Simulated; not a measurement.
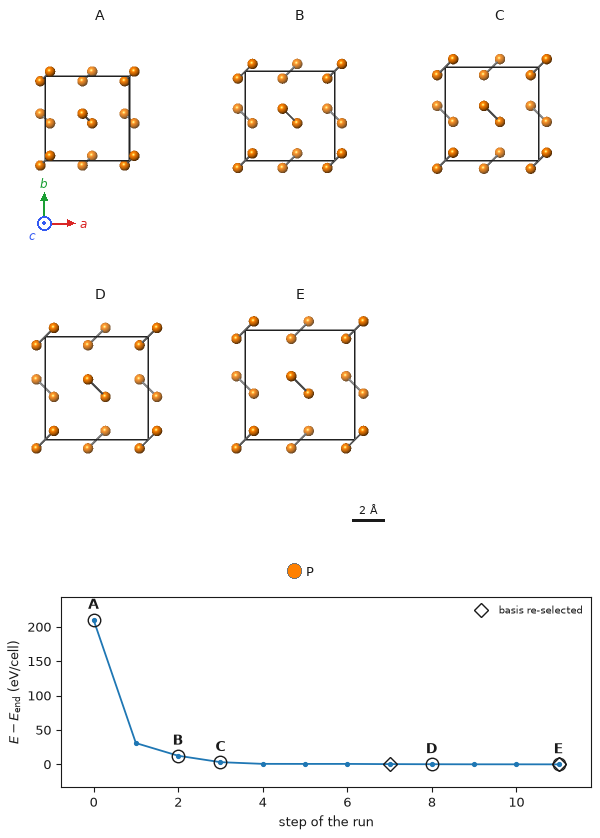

Frames of a relaxation of a crystal of P (a generated structure, set up in Pa-3) (coarse preliminary run), marked on the history of the run. The picture is a ball-and-stick view of the cell of the calculation, seen along the c axis.

Method: DFT PBE, scalar-relativistic, plane waves, PAW. Set-up: plane-wave cutoff 420 eV; k-point mesh 4 × 4 × 4; occupations gaussian; smearing width 0.1 eV; no spin polarisation; cell and atoms relaxed; force threshold 0.04 eV/Å; at most 70 steps.

> Describe the path.

After 9 accepted moves (11 points after the start) the energy has fallen by 210.222 eV per cell of the calculation. Largest force component: 120 eV/Å at the start, 0.014 eV/Å at the end. The pressure goes from 315.79 to 0.24 GPa. At 2 points the geometry stayed and the basis and grid were re-selected for the new cell (energy shift of 0.299 eV per cell of the calculation at most each time). The largest moves relative to the cell, 0.27 Å, are those of P atoms. The drawn cell changes as follows: a = b = c 5.339 → 6.938 Å (+29.9 %); the volume changes by +119.4 %. Near-neighbour distances that change, for instance: P–P 1.062 → 1.910 Å. The space group stays Pa-3 (No. 205). Energy changes below include the shifts from bases selected anew. From step 0 to 2: P atoms move most (0.24 Å), volume +19.3 %, energy −197.689 eV per cell of the calculation. From step 2 to 3: P atoms move most (0.04 Å), volume +14.4 %, energy −9.335 eV per cell of the calculation. From step 3 to 8: volume +33.9 %, energy −3.025 eV per cell of the calculation. From step 8 to 11: P atoms move most (0.06 Å), volume +20.1 %, energy −0.173 eV per cell of the calculation.

```
step  E − E(0), meV/atom  largest force component, eV/Å  pressure, GPa  volume, Å³/atom                      note
   0                0.00                       118.7127         315.79           19.028                          
   1           -22406.22                        24.9953          97.97           19.644                          
   2           -24711.10                        12.4459          47.42           22.700                          
   3           -25877.97                         4.3830          17.02           25.967                          
   4           -26189.56                         0.4882           2.17           29.640                          
   5           -26197.40                         0.0806          -0.17           31.048                          
   6           -26197.56                         0.0021           0.02           31.254                          
   7           -26234.95                         0.0016           1.24           31.254  same geometry, new basis
   8           -26256.12                         0.0102           0.71           34.772                          
   9           -26268.32                         0.1624           0.65           39.100                          
  10           -26271.07                         0.0139           0.00           41.750                          
  11           -26277.81                         0.0141           0.24           41.750  same geometry, new basis
```

Time and hardware: the PBE cell relaxation behind this (8 atoms in its input) took 59 s of wall time on one thread of AMD EPYC 7R43 (Zen 3), with a peak memory of 0.6 GiB. Command: `dft run input.yaml --threads 1 --pin off --max-ram 2048MiB --backend cpu --events-out ev --progress --plain --runs-dir out`. The host was shared, so the time is rough. The program was a development build.
